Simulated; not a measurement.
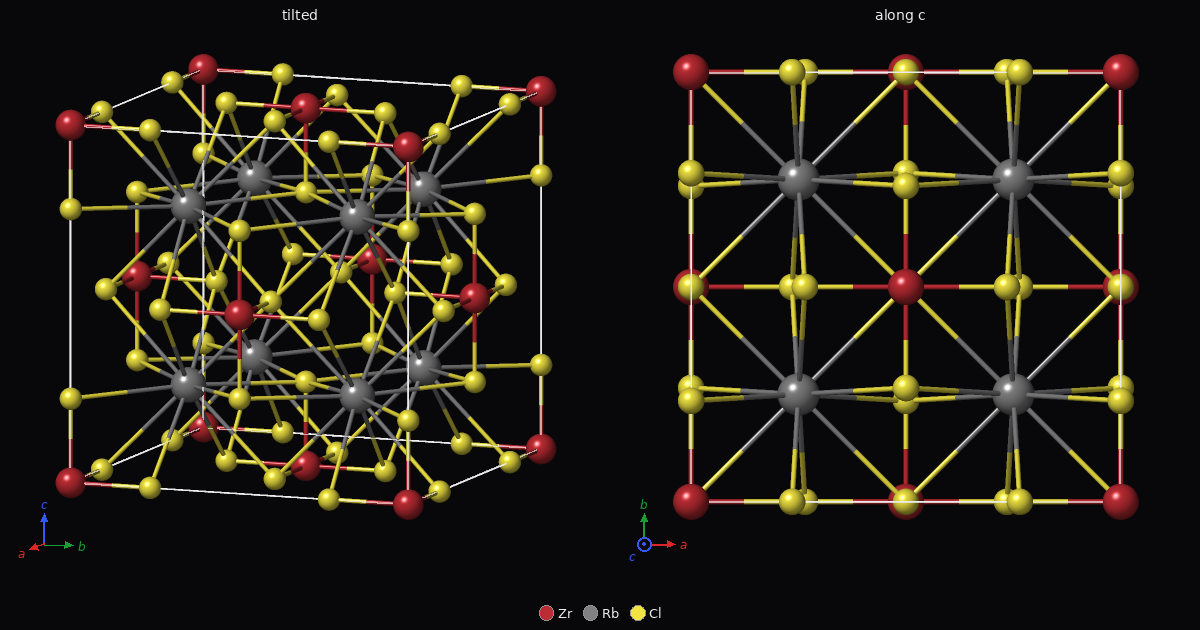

Ball-and-stick model, viewed slightly off an axis and along the c axis. The conventional unit cell is outlined; an atom on or near a face, edge or corner is repeated at each equivalent position. Cell: a = 10.41 Å, b = 10.41 Å, c = 10.41 Å, α = 90.00°, β = 90.00°, γ = 90.00°.

About the cell: it is a generated cell, made by putting these elements into a known structure type (the compound may or may not exist in this form), and it is unrelaxed. The program was used for an electronic-structure calculation on it.

> Summary of the structure:

The structure is one of Rb$_{2}$ZrCl$_{6}$. Space group: Fm-3m (No. 225). Lattice: face-centred cubic. Cell content 8 Rb, 4 Zr, 24 Cl; Z = 4. The Zr atoms are each bonded to six Cl in an octahedral arrangement at about 2.4 Å. The Rb atoms are each bonded to twelve Cl in a cuboctahedral arrangement at about 3.7 Å. Cl bonds to four Rb and one Zr in a distorted square pyramidal arrangement (about 3.7 Å to Rb, 2.4 Å to Zr). With all bonds counted the structure is a three-dimensional framework. Leaving out the bonds to Rb, what remains is separate ZrCl6 groups.

All computed values are from the program, DFT, PAW plane waves, PBE. Settings: plane waves up to 420 eV, k-points about 0.26 Å⁻¹ apart, cold smearing of 0.075 eV, no spin polarisation.

> Classify it as metallic or gapped, with the value.

An insulator at this level, with a gap of 3.75 eV on the k-mesh.

> List the Bader charges.

Rb +0.89 e; Zr +2.35 e; Cl -0.69 e.

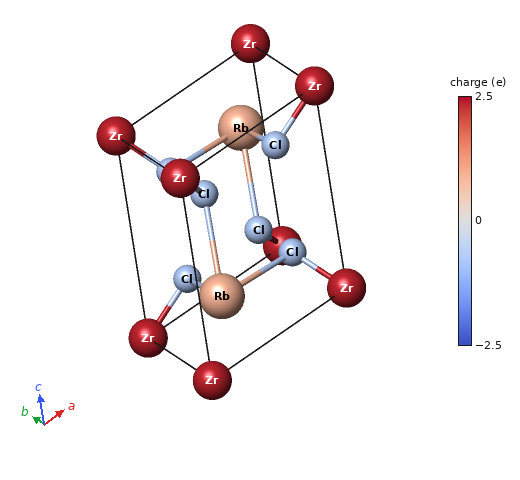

The atoms coloured by those charges. The run's cell of 9 atoms is drawn, so axes and origin can differ from the first picture.

> Is the structure in equilibrium?

No. The largest force is 0.47 eV/Å, on Cl. The pressure is 1.3 GPa, so the cell would expand.

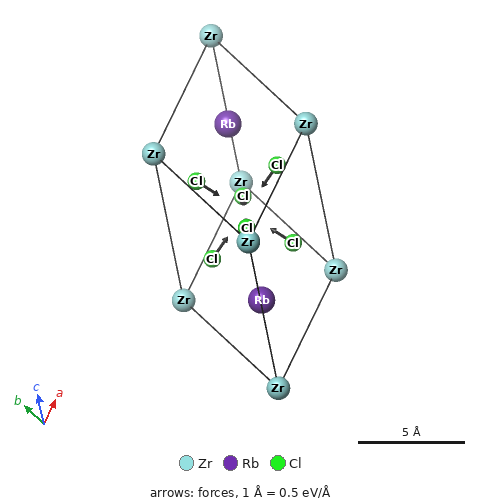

The forces as arrows. The run's cell of 9 atoms is drawn, so axes and origin can differ from the first picture.

The run behind this (9 atoms in its input) took 74 s on one thread (processor not recorded). The program was a development build.
